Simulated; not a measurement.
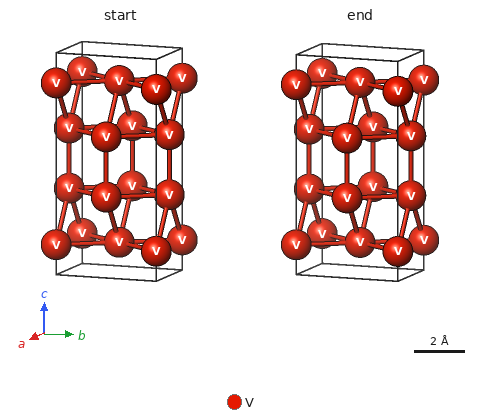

The structure of crystalline V (built on the alpha-gallium_64 type) before (left) and after (right) a relaxation, at one scale.

Style: ball-and-stick. Shown: the conventional cell (4 times the calculation's cell), slightly off an axis. Lengths and directions refer to the drawn axes.

Case: alpha-gallium type (Cmce, No. 64).

All numbers below come from DFT PBE, scalar-relativistic, plane waves, PAW. (plane-wave cutoff 420 eV; k-point mesh 24 × 24 × 24; occupations gaussian; smearing width 0.1 eV; no spin polarisation; cell and atoms relaxed; force threshold 0.01 eV/Å; at most 80 steps)

> Describe what moved and what it gained.

No atom moves by more than 0.005 Å relative to the cell. Cell: a 2.871 → 2.862 Å (−0.3 %), b 4.300 → 4.364 Å (+1.5 %), c 9.009 → 8.928 Å (−0.9 %). Volume +0.3 %. Among the contacts that change: V–V 2.585 → 2.609 Å, V–V 2.513 → 2.489 Å, V–V 2.442 → 2.428 Å, V–V 2.871 → 2.862 Å. The space group stays Fmmm (No. 69). Over 4 accepted moves (6 points after the start) the energy falls by 2.4 meV per cell of the calculation. The largest force component goes from 0.02 to 0.0025 eV/Å. The pressure goes from 0.21 to −0.02 GPa. The line search rejected the trial step at point 3 of the run, counted from 0. At 1 point the geometry stayed and the basis and grid were re-selected for the new cell (energy shift of less than 0.05 meV per cell of the calculation at most each time).

Cost: the PBE cell relaxation behind this (2 atoms in its input) needed 2.8 min on one thread (processor not recorded). The program was a development build.
